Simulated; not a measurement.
## Single-point calculation, with input and output: TiAl3

System: TiAl3 (P6₃/mmc, 8 atoms in the cell).
Method: DFT, PBE, plane waves, PAW, spin-polarised.

The structure was made by a generator, so it may or may not be a known phase. Some settings of this run were made unusual or wrong on purpose.

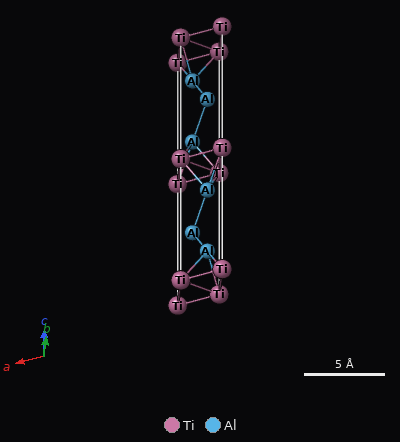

Fig. 1: The input geometry (ball-and-stick view of the cell of the calculation, seen at an oblique angle).

### Input
```yaml
crystal:
  lattice:
    - [2.9131512465, 0.0, 0.0]
    - [-1.4565756232, 2.5228629845, 0.0]
    - [0.0, 0.0, 18.2287675107]
  atoms:
    - { symbol: Ti, position: [0.0, 0.0, 0.0] }
    - { symbol: Ti, position: [0.0, 0.0, 0.5] }
    - { symbol: Al, position: [0.3333333333, 0.6666666667, 0.124083765] }
    - { symbol: Al, position: [0.6666666667, 0.3333333333, 0.624083765] }
    - { symbol: Al, position: [0.3333333333, 0.6666666667, 0.375916235] }
    - { symbol: Al, position: [0.6666666667, 0.3333333333, 0.875916235] }
    - { symbol: Al, position: [0.3333333333, 0.6666666667, 0.75] }
    - { symbol: Al, position: [0.6666666667, 0.3333333333, 0.25] }
basis:
  ecutwfc: 420
kpoints:
  mp_grid: { grid: [12, 12, 2] }
hamiltonian:
  xc: pbe
scf:
  occupations: { method: gaussian, width: 0.1 }
  max_iter: 75
output:
  forces: true
  eigenvalues: true
  stress: true
magnetization:
  spin_polarized: true
  initial_magnetization: 7
```

Run on 1 thread of AMD EPYC (Zen 5), 192 GiB of memory available, shared host.

Run as:
```bash
dft run input.yaml --threads 1 --pin off --max-ram 2560MiB --backend cpu --events-out ev --progress --plain --runs-dir out
```

### Output
```
Engine: dft, x86_64-unknown-linux-gnu
Pseudopotentials: kind: paw
Pseudopotential: Ti, paw, valence charge 12, recommended cutoff 420 eV (normal), Ti.paw
Pseudopotential: Al, paw, valence charge 3, recommended cutoff 420 eV (normal), Al.paw
Functional definition: PBE
  parameter kappa = 0.804
  parameter beta = 0.06672455060314922
  exchange = pbe_x(kappa = kappa, mu = beta*pi^2/3)
  correlation = pbe_c(beta = beta)
Crystal: 8 atoms, lattice volume = 133.972 Å³
Basis set: ecut = 420 eV, 2581 PW (Γ), exchange–correlation on 40×40×250 points (8 copies of the dense FFT grid, shifted against one another)
Bands: 33, of which v1, the nominal top of the filled ones, is band 21 counted from 1 (20 counted from 0)
Symmetry: 24 space group operations
Space group: P63/mmc (ITA 194), of the structure as read, at distance tolerance 5.1e-5 Å
Magnetic group: BNS 194.263 (UNI 1493), of the structure as read, at distance tolerance 5.1e-5 Å
k-points: 38 of 288
Non-local potential: Ti, projectors of the file, l = 0: 3, l = 1: 2, l = 2: 3, l = 3: 1
Non-local potential: Al, projectors of the file, l = 0: 2, l = 1: 2, l = 2: 1
PAW form: soft (Blöchl's): semilocal exchange-correlation on the pseudo side does not see the compensation charge
PAW one-centre angular grid: Ti, 590 points (default); XC on 64 Gauss nodes
PAW one-centre angular grid: Al, 110 points (default); XC on 64 Gauss nodes
Initial density: superposition of atomic densities (chi_scale 0.1, normalization cell)
Starting moments: Σ|m| = 7 μB on 8 of 8 sites
Initial wavefunctions: pseudopotential atomic-orbital guess
Functional: x = pbe(κ = 0.804, μ = 0.2195149727645171), c = pbe(β = 0.06672455060314922)
SCF iter   1: F=—  HF=-8218.951200 eV  |F-HF|=—  |Δ(HF+E_count)|=         —  Δρ=2.47e-2 (↑2.47e-2 ↓1.85e-2)  dr2=6.34e0  dr2_m=3.71e-1  M=7.000 μB ∫|m|=7.000 μB  β_m=0.30  ethr=3.10e-3  ⟨swp⟩=6.7  Hψ=12023  notcnv=0
Mixer restart at iter 1: flushing history
preconditioner: auto → Kerker (q_TF=auto, 2.249 Å⁻¹)  [metal: Δε(μ)=0.008 eV  Ē_g=6.473 eV  σ=0.100 eV  W_gap=0.05  n_scr=12 (ndim 8)  ℏωp=16.4 eV  f_vac=0.000  D(μ)=4.98/eV (n_scr^D=44)]
spin=Collinear: Kerker preconditioning applied to the charge; magnetization (m = ρ↑ − ρ↓) channel mixes plain (no charge-response kernel on spin).
SCF iter   2: F=—  HF=-8223.421437 eV  |F-HF|=—  |Δ(HF+E_count)|=         —  Δρ=3.22e-2 (↑3.22e-2 ↓2.82e-2)  dr2=7.02e0  dr2_m=8.88e-1  M=1.874 μB ∫|m|=1.875 μB  β_m=0.30  ethr=3.10e-3  ⟨swp⟩=1.2  Hψ=3136  notcnv=0  defer=25
Mixer restart at iter 2: flushing history
SCF iter   3: F=—  HF=-8224.243009 eV  |F-HF|=—  |Δ(HF+E_count)|=   8.22e-1  Δρ=2.38e-2 (↑2.38e-2 ↓2.13e-2)  dr2=4.59e0  dr2_m=4.81e-1  M=1.597 μB ∫|m|=1.597 μB  β_m=0.65  ethr=3.10e-3  ⟨swp⟩=1.8  Hψ=2851  notcnv=0  defer=252
SCF iter   4: F=—  HF=-8225.014936 eV  |F-HF|=—  |Δ(HF+E_count)|=   7.72e-1  Δρ=5.17e-3 (↑5.17e-3 ↓1.93e-3)  dr2=1.57e-1  dr2_m=7.10e-3  M=0.258 μB ∫|m|=0.320 μB  β_m=0.57  ethr=3.10e-3  ⟨swp⟩=2.6  Hψ=4002  notcnv=0  defer=285
SCF iter   5: F=—  HF=-8225.087917 eV  |F-HF|=—  |Δ(HF+E_count)|=   7.30e-2  Δρ=3.38e-3 (↑3.38e-3 ↓1.50e-3)  dr2=7.20e-2  dr2_m=4.88e-3  M=0.224 μB ∫|m|=0.268 μB  β_m=0.78  ethr=3.74e-4  ⟨swp⟩=2.2  Hψ=3599  notcnv=0  defer=293
SCF iter   6: F=—  HF=-8225.122777 eV  |F-HF|=—  |Δ(HF+E_count)|=   3.49e-2  Δρ=1.95e-3 (↑1.95e-3 ↓8.34e-4)  dr2=2.01e-2  dr2_m=1.85e-3  M=0.129 μB ∫|m|=0.151 μB  β_m=0.86  ethr=1.71e-4  ⟨swp⟩=1.6  Hψ=2712  notcnv=0  defer=293
SCF iter   7: F=—  HF=-8225.123885 eV  |F-HF|=—  |Δ(HF+E_count)|=   1.11e-3  Δρ=7.61e-4 (↑3.03e-4 ↓7.61e-4)  dr2=9.86e-4  dr2_m=3.11e-4  M=0.048 μB ∫|m|=0.058 μB  β_m=0.93  ethr=4.78e-5  ⟨swp⟩=1.9  Hψ=3058  notcnv=0  defer=292
SCF iter   8: F=—  HF=-8225.124408 eV  |F-HF|=—  |Δ(HF+E_count)|=   5.23e-4  Δρ=2.31e-4 (↑1.60e-4 ↓2.31e-4)  dr2=8.86e-5  dr2_m=4.48e-5  M=0.018 μB ∫|m|=0.025 μB  β_m=0.96  ethr=2.35e-6  ⟨swp⟩=2.3  Hψ=3601  notcnv=0  defer=289
SCF iter   9: F=—  HF=-8225.124448 eV  |F-HF|=—  |Δ(HF+E_count)|=   3.91e-5  Δρ=9.29e-5 (↑9.29e-5 ↓3.93e-5)  dr2=2.52e-5  dr2_m=4.87e-6  M=0.006 μB ∫|m|=0.008 μB  β_m=0.98  ethr=2.11e-7  ⟨swp⟩=2.2  Hψ=3600  notcnv=0  defer=287
SCF iter  10: F=—  HF=-8225.124452 eV  |F-HF|=—  |Δ(HF+E_count)|=   4.57e-6  Δρ=1.45e-5 (↑1.45e-5 ↓6.16e-6)  dr2=7.92e-7  dr2_m=9.96e-8  M=0.001 μB ∫|m|=0.001 μB  β_m=0.99  ethr=6.00e-8  ⟨swp⟩=2.4  Hψ=3674  notcnv=0  defer=287
SCF iter  11: F=—  HF=-8225.124452 eV  |F-HF|=—  |Δ(HF+E_count)|=   1.95e-8  Δρ=2.39e-6 (↑2.39e-6 ↓1.63e-6)  dr2=9.79e-8  dr2_m=4.13e-10  M=-0.000 μB ∫|m|=0.000 μB  β_m=1.00  ethr=1.89e-9  ⟨swp⟩=2.2  Hψ=3810  notcnv=0  defer=287
SCF iter  12: F=-8225.124452 eV  HF=-8225.124452 eV  |F-HF|=1.65e-8  |Δ(HF+E_count)|=   1.92e-9  Δρ=7.76e-7 (↑7.76e-7 ↓7.25e-7)  dr2=1.72e-8  dr2_m=1.01e-11  M=-0.000 μB ∫|m|=0.000 μB  ethr=2.33e-10  ⟨swp⟩=9.1  Hψ=11002  notcnv=0
SCF 1 converged in 12 iterations: F = -8225.124452 eV  dr2 = 1.72e-8
  greatest PAW one-centre occupation: 0.999 electrons in one spin orbital (limit 2), on the Ti atom at site 1 (counted from 0), in its partial waves of l = 0
```

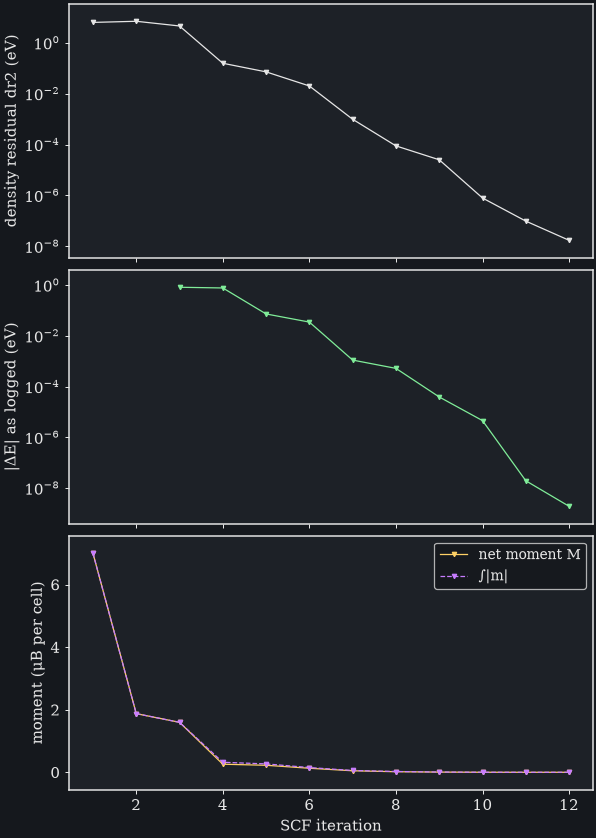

Fig. 2: Convergence of the self-consistent field: density residual dr2, size of the energy change and magnetic moment against the SCF iteration. The residual falls almost steadily, with no more than small rises. The net moment goes from 7.0 to 0.0 μB per cell, and ∫|m| falls to zero.

```
WARN: the starting moments were not kept: the SCF closed with an absolute magnetisation of 1.8e-5 μB, where they sum to 7 μB in size (8 sites). That is at most 0.1 of that sum. Measured as dr2_m measures the in/out step, that magnetisation stands 1.4e-11 eV from none, at or under the dr2_threshold of 1.0e-7 eV: it is no larger than a step whose dr2_m would equal this threshold. The system may hold no moment; this SCF shows only that its start led to no more than that. To try another start: raise the starting moments (crystal.atoms[].spin, magnetization.per_species, magnetization.initial_magnetization, or on a non-collinear deck that types none of these the spinor_matrix: blocks that start its atoms; where the total moment is fixed, keep their sum and leave initial_magnetization as it is; typed ones take the place of any that the run laid by itself, positive ones on a crystal's lanthanoids without a Hubbard term where scf.initial_density.shell_occupations: [] is typed) or, if the notice of its spin-set hold's release reads "site moments contracting" or "site moments show no strong build", lengthen the hold (scf.mixing.spin_hold: { on: { confirm: 4 } }). Each may lead to a state that holds a moment. A second SCF, from the converged charge density, with the starting moments and any scf.initial_density.shell_occupations laid on it anew, would have followed, and was not run: the deck does not ask for one (magnetization.retry_lost_moments is false, the default). To let it run, set magnetization.retry_lost_moments: true and run the deck again, where that key's refused combinations let it; where memory then withholds it, that run's warning says so.
SCF converged after 12 iterations
Magnetization: -0.0000 μB (21.0000 up, 21.0000 down)
Absolute magnetization: 0.0000 μB (∫|ρ↑−ρ↓|, with the PAW one-centre terms)
Spin contamination: 0.0000 ħ² per cell (⟨S²⟩ above its minimum at these occupations)
Per-site moments (μB) at R_I (Å): [(-3.2178815961562283e-6, 1.162707309099673), (-3.2178815961662576e-6, 1.162707309099673), (-4.260569206784601e-8, 1.1627073090996731), (-4.260569199264227e-8, 1.162707309099673), (-4.260569202271288e-8, 1.1627073090996731), (-4.260569204393597e-8, 1.162707309099673), (3.807158202845275e-8, 1.1737932741738275), (3.807158199115751e-8, 1.1737932741738275)]
Free energy (F): -8225.124452 eV
Harris-Foulkes:  -8225.124452 eV  (|F-HF|=1.65e-8)
Internal energy: -8225.096226 eV  (E = F + TS)
E sigma→0 (E₀):  -8225.110339 eV
Entropy (-TS):   -0.028226 eV (-3.528 meV/atom)
Fermi energy:    9.178297 eV
--- Per-component energies (eV) ---
  E_band       = -324.646937
  E_kinetic    = 680.999861
  E_local      = -3753.608603  (includes V_loc(G=0)·N_el)
  E_nonlocal   = 79.118772
  E_hartree    = 1725.298035
  E_xc         = -433.312542
  E_vxc        = -417.557597  (∫ρ·V_xc dr)
  E_paw        = -4899.627204  (= ΣΔE_a)
  E_vpaw       = -364.185515  (= ΣTr[D̂ρ^β])
  E_aug_tail   = 0.000225  (compensation charges beyond the density's cutoff)
  E_ewald      = -1623.964771
  E_smearing   = -0.028226  (= −TS)
  E_closure    = 0.000000  (closes the sum)
  Σ components = -8225.124452   (vs F -8225.124452, Δ=0.00e0)
--- Forces (eV/Å), atoms counted from 1 ---
  atom   1  Ti     0.00000000    -0.00000000    -0.00000000
  atom   2  Ti     0.00000000     0.00000000     0.00000000
  atom   3  Al    -0.00000000    -0.00000000     0.00044670
  atom   4  Al     0.00000000     0.00000000     0.00044670
  atom   5  Al    -0.00000000    -0.00000000    -0.00044670
  atom   6  Al     0.00000000     0.00000000    -0.00044670
  atom   7  Al    -0.00000000    -0.00000000     0.00000000
  atom   8  Al     0.00000000     0.00000000    -0.00000000
  max |Σ_I F_I| component: 1.91e-17 eV/Å
--- Stress (GPa, compression-positive) ---
       -0.002532       0.000000      -0.000000
        0.000000      -0.002532       0.000000
       -0.000000       0.000000      -0.016927
  P = ⅓ Tr σ = -0.0073 GPa (-0.073 kbar)
--- Band table (eV; the first three rows and the last of 76) ---
  k-point 0 ↑: bands = ["-47.4404", "-47.4403", "-23.7832", "-23.7831", "-23.4017", "-23.4017", "-23.4017", "-23.4017", "-1.3003", "-1.2037", "0.0381", "0.4650", "1.9606", "3.0226", "4.2197", "6.1280", "6.5289", "7.9315", "10.0348", "10.2794", "10.2794", "10.2794", "10.2794", "10.3287", "11.6188", "11.6188", "11.6189", "11.6189", "13.4129", "14.9167", "17.4190", "19.3759", "19.4821"]
  k-point 1 ↑: bands = ["-47.4403", "-47.4403", "-23.7832", "-23.7832", "-23.4017", "-23.4017", "-23.4017", "-23.4017", "-1.2556", "-1.2556", "0.2296", "0.2296", "2.4186", "2.4186", "5.0356", "5.0356", "7.4696", "7.4696", "10.1505", "10.1505", "10.2794", "10.2794", "10.2794", "10.2794", "11.6188", "11.6188", "11.6188", "11.6188", "14.0892", "14.0892", "18.4102", "18.4102", "19.5027"]
  k-point 2 ↑: bands = ["-47.4351", "-47.4351", "-23.7776", "-23.7776", "-23.4362", "-23.4362", "-23.4095", "-23.4095", "-1.1386", "-1.0444", "0.2018", "0.6174", "2.1296", "3.1602", "4.3954", "6.2269", "6.7076", "8.0628", "10.0350", "10.1193", "10.1204", "10.2900", "10.4125", "10.4125", "11.4526", "11.5654", "11.5656", "11.7839", "13.4850", "15.1863", "17.0811", "17.1926", "17.5737"]
  k-point 37 ↓: bands = ["-47.3508", "-47.3508", "-23.7511", "-23.7511", "-23.7511", "-23.7511", "-23.6897", "-23.6897", "5.9615", "5.9615", "6.1527", "6.1527", "6.3849", "6.3849", "6.9504", "6.9504", "7.1783", "7.1783", "7.5172", "7.5172", "7.8404", "7.8404", "8.6934", "8.6934", "9.4585", "9.4585", "9.6901", "9.6901", "9.8080", "9.8080", "12.1662", "12.1662", "12.2828"]
```

### Outcome

| quantity | value |
| --- | --- |
| outcome | converged |
| space group (tolerance 0.01 Å) | P6₃/mmc (194) |
| electrons treated | 42 |
| free energy | −8225.1245 eV |
| Fermi energy | 9.178 eV |
| gap on the k-point mesh | none (metallic) |
| net moment of the cell | 0.00 μB |
| integrated absolute moment | 0.00 μB |
| pressure | −0.01 GPa |
| largest force (length of the vector) | under 0.001 eV/Å |
| wall time | 11 s |
| peak memory | 0.59 GiB |

This input holds a deliberate fault: a spin that needn't suit the system (`magnetization`). It hardly changed the energy here: the run converged to that of the sound run within 1 meV per atom. Warnings of the run: starting moments were lost or changed.
